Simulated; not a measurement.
## WSe: geometry relaxation (part 3 of 3)

The same run, continued: WSe (Fm-3m, 2 atoms in the cell); DFT PBE, scalar-relativistic, plane waves, PAW, spin-polarised; cutoff 420 eV, 6×6×6 k-mesh, Gaussian smearing of 0.1 eV, collinear spins. The structure was made by swapping elements on the sites of another compound; it need not be a known phase. It belongs to a series of runs on one base structure; here: rock salt type (Fm-3m, No. 225).

Geometry of the input (Å; fractional positions):
```
0.0000  2.7762  2.7762
2.7762  0.0000  2.7762
2.7762  2.7762  0.0000
W  0.0000  0.0000  0.0000
Se 0.5000  0.5000  0.5000
```

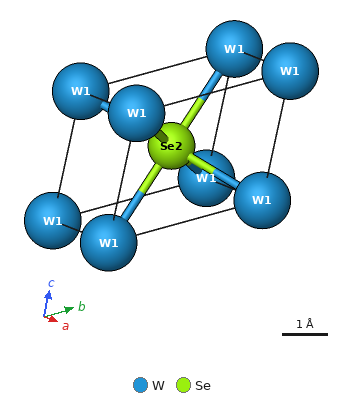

*The geometry at step 3 of the log (ball-and-stick view of the cell of the calculation, seen slightly off an axis; atoms are numbered from 1 in the order of the input).*

Output, continued
```
relax step   5: F+E_penalty+E_count = -15851.53767937 eV  Δ(F+E_penalty+E_count) = +1.111e-3 eV  max|allowed force component| = 4.635e-30 eV/Å  Δτ_max = 0.0000 Å  P = -0.365 GPa  Ω = 35.999 Å³  stress off target by 3.65e-1 GPa  SCF on the basis re-selected at this cell (its energy is not comparable with the rows above)  (5 SCF iters)
basis re-selected at this cell: Δ(F+E_penalty+E_count) = +1.111e-3 eV, ΔP = -0.004 GPa vs the last step (what re-selecting the basis moved, of the pressure what is left beyond the Pulay correction that the steps carried, after the strain that the cell walked since its last selection, with what the two solves' SCF thresholds leave and, on support functions, any second-order correction that the steps lacked; it is no measure of the basis error at this ecutwfc). The dense FFT grid was sized anew with the basis: this SCF ran on 25×25×25 points, the steps before it on 27×27×27, so part of this shift can come from that change (see relax.cell in the input reference). This SCF's stress stands 3.65e-1 GPa from its target on what of the cell is left free (relax.cell.stress_tol is 4.00e-1 GPa) and its largest allowed force component is 4.63e-30 eV/Å (relax.f_tol is 4.00e-2 eV/Å): within both
SCF converged after 5 iterations
Magnetization: 0.0658 μB (15.0329 up, 14.9671 down)
Absolute magnetization: 0.0665 μB (∫|ρ↑−ρ↓|, with the PAW one-centre terms)
Spin contamination: 0.0000 ħ² per cell (⟨S²⟩ above its minimum at these occupations)
Per-site moments (μB) at R_I (Å): [(0.04660251991683442, 1.081041780645659), (0.0009206772110439683, 1.081041780645659)]
Free energy (F): -15851.537679 eV
Harris-Foulkes:  -15851.537679 eV  (|F-HF|=1.82e-11)
Internal energy: -15851.520978 eV  (E = F + TS)
E sigma→0 (E₀):  -15851.529328 eV
Entropy (-TS):   -0.016702 eV (-8.351 meV/atom)
Fermi energy:    17.369943 eV
--- Per-component energies (eV) ---
  E_band       = -426.163023
  E_kinetic    = 570.597911
  E_local      = -2775.810017  (includes V_loc(G=0)·N_el)
  E_nonlocal   = -589.965652
  E_hartree    = 1307.604102
  E_xc         = -370.122180
  E_vxc        = -335.933999  (∫ρ·V_xc dr)
  E_paw        = -10476.536748  (= ΣΔE_a)
  E_vpaw       = 89.740885  (= ΣTr[D̂ρ^β])
  E_aug_tail   = -0.000655  (compensation charges beyond the density's cutoff)
  E_ewald      = -3517.287739
  E_smearing   = -0.016702  (= −TS)
  E_closure    = 0.000000  (closes the sum)
  Σ components = -15851.537679   (vs F -15851.537679, Δ=0.00e0)
--- Forces (eV/Å), atoms counted from 1 ---
  atom   1  W      0.00000000    -0.00000000    -0.00000000
  atom   2  Se    -0.00000000     0.00000000     0.00000000
  max |Σ_I F_I| component: 7.03e-30 eV/Å
--- Stress (GPa, compression-positive) ---
       -0.365079      -0.000000       0.000000
       -0.000000      -0.365079       0.000000
        0.000000       0.000000      -0.365079
  P = ⅓ Tr σ = -0.3651 GPa (-3.651 kbar)
--- Band table (eV; the first three rows and the last of 32) ---
  k-point 0 ↑: bands = ["-57.2102", "-32.0711", "-32.0711", "-32.0576", "-32.0576", "-32.0576", "-21.4775", "-21.4775", "-21.4775", "0.8415", "14.7338", "14.7338", "14.7338", "15.2105", "15.2105", "15.2105", "15.7003", "15.7003", "18.6718", "24.9580", "30.1245"]
  k-point 1 ↑: bands = ["-57.2096", "-32.0714", "-32.0714", "-32.0576", "-32.0575", "-32.0575", "-21.5004", "-21.4789", "-21.4789", "1.1991", "12.3146", "13.1062", "13.1062", "15.6735", "15.6735", "15.9487", "17.8489", "17.8489", "20.6520", "25.3395", "27.7662"]
  k-point 2 ↑: bands = ["-57.2083", "-32.0719", "-32.0719", "-32.0575", "-32.0571", "-32.0571", "-21.5457", "-21.4817", "-21.4817", "2.0703", "9.7477", "11.8550", "11.8550", "16.6885", "16.6885", "16.7131", "20.6246", "20.6246", "21.2257", "25.0905", "25.0905"]
  k-point 15 ↓: bands = ["-57.1822", "-32.0708", "-32.0702", "-32.0574", "-32.0565", "-32.0561", "-21.5104", "-21.4876", "-21.4755", "2.4162", "10.8472", "11.3763", "11.6546", "15.7054", "17.1831", "17.6922", "18.1764", "18.5481", "21.7870", "26.0384", "26.3276"]
--- Relaxed structure (4 steps of the walk, 3 accepted, 1 SCFs on fresh bases) ---
  F+E_penalty+E_count = -15851.53767937 eV   max|allowed force component| = 4.635e-30 eV/Å   (the final SCF, on the basis selected at the relaxed cell)
  cell:  # Å, volume = 35.9986 Å³
    - [3.67826261207004e-34, 2.620707347019779, 2.620707347019779]
    - [2.620707347019779, -1.1145717063723737e-34, 2.620707347019779]
    - [2.620707347019779, 2.620707347019779, 1.937833676260604e-33]
  atoms:
    - { symbol: W, position: [-2.167907250408817e-35, 1.8065893753405412e-35, 2.529225125476797e-35] }
    - { symbol: Se, position: [0.5, 0.5, 0.5] }
--- Löwdin populations: 2 sites ---
  site symbol       q [e]    m [muB]
     0      W     13.8212     0.0650
     1     Se     16.0140     0.0001
  spilling = 0.005493 (of n_electrons = 30.000000)
```

File populations.tsv
```
# site	symbol	l	j	q_up	q_dn
# orbitals = lowdin
# n_electrons = 30.000000
# spilling = 0.005493
0	W	0_5S	-	0.992297	0.992288
0	W	0_6S	-	0.318896	0.314304
0	W	1_5P	-	2.996289	2.996311
0	W	2_5D	-	2.635625	2.575207
1	Se	0_4S	-	0.858569	0.856244
1	Se	1_4P	-	2.148568	2.150789
1	Se	2_3D	-	4.999917	4.999916
```

Trajectory as extended XYZ (Å, eV, eV/Å), 5 frames, from step=1 to step=5
```
2
Lattice="0.0000 2.7762 2.7762 2.7762 0.0000 2.7762 2.7762 2.7762 0.0000" Properties=species:S:1:pos:R:3:forces:R:3 step=1 energy=-15851.23128 pressure_GPa=-10.21
W     0.0000    0.0000    0.0000    0.0000   0.0000   0.0000
Se    2.7762    2.7762    2.7762    0.0000   0.0000   0.0000
2
Lattice="0.0000 2.6409 2.6409 2.6409 0.0000 2.6409 2.6409 2.6409 0.0000" Properties=species:S:1:pos:R:3:forces:R:3 step=2 energy=-15851.52825 pressure_GPa=-3.55
W     0.0000    0.0000    0.0000    0.0000   0.0000   0.0000
Se    2.6409    2.6409    2.6409    0.0000   0.0000   0.0000
2
Lattice="0.0000 2.5787 2.5787 2.5787 0.0000 2.5787 2.5787 2.5787 0.0000" Properties=species:S:1:pos:R:3:forces:R:3 step=3 energy=-15851.50197 pressure_GPa=7.75 accepted=F
W     0.0000    0.0000    0.0000    0.0000   0.0000   0.0000
Se    2.5787    2.5787    2.5787    0.0000   0.0000   0.0000
2
Lattice="0.0000 2.6207 2.6207 2.6207 0.0000 2.6207 2.6207 2.6207 0.0000" Properties=species:S:1:pos:R:3:forces:R:3 step=4 energy=-15851.53879 pressure_GPa=-0.36
W     0.0000    0.0000    0.0000    0.0000   0.0000   0.0000
Se    2.6207    2.6207    2.6207    0.0000   0.0000   0.0000
2
Lattice="0.0000 2.6207 2.6207 2.6207 0.0000 2.6207 2.6207 2.6207 0.0000" Properties=species:S:1:pos:R:3:forces:R:3 step=5 energy=-15851.53768 pressure_GPa=-0.37
W     0.0000    0.0000    0.0000    0.0000   0.0000   0.0000
Se    2.6207    2.6207    2.6207    0.0000   0.0000   0.0000
```

Results in brief

| quantity | value |
| --- | --- |
| outcome | converged |
| space group (tolerance 0.01 Å) | Fm-3m (225) |
| electrons treated | 30 |
| free energy | −15851.5377 eV |
| Fermi energy | 17.370 eV |
| gap on the k-point mesh | none (metallic) |
| net moment of the cell | 0.07 μB |
| integrated absolute moment | 0.07 μB |
| pressure | −0.37 GPa |
| final volume | 36.00 Å³ |
| largest force (length of the vector) at the end | under 0.001 eV/Å |
| final cell | a = 3.706 Å, b = 3.706 Å, c = 3.706 Å, α = 60.00°, β = 60.00°, γ = 60.00° |
| hardware | 1 thread of Intel Xeon @ 2.50GHz (Skylake/Cascade Lake), 192 GiB of memory available, shared host |
| wall time | 45 s |
| peak memory | 0.42 GiB |

Notes

The electronic state found may not be the lowest one. Notes on the run: starting moments were lost or changed. Spin–orbit coupling is left out, which matters for W.
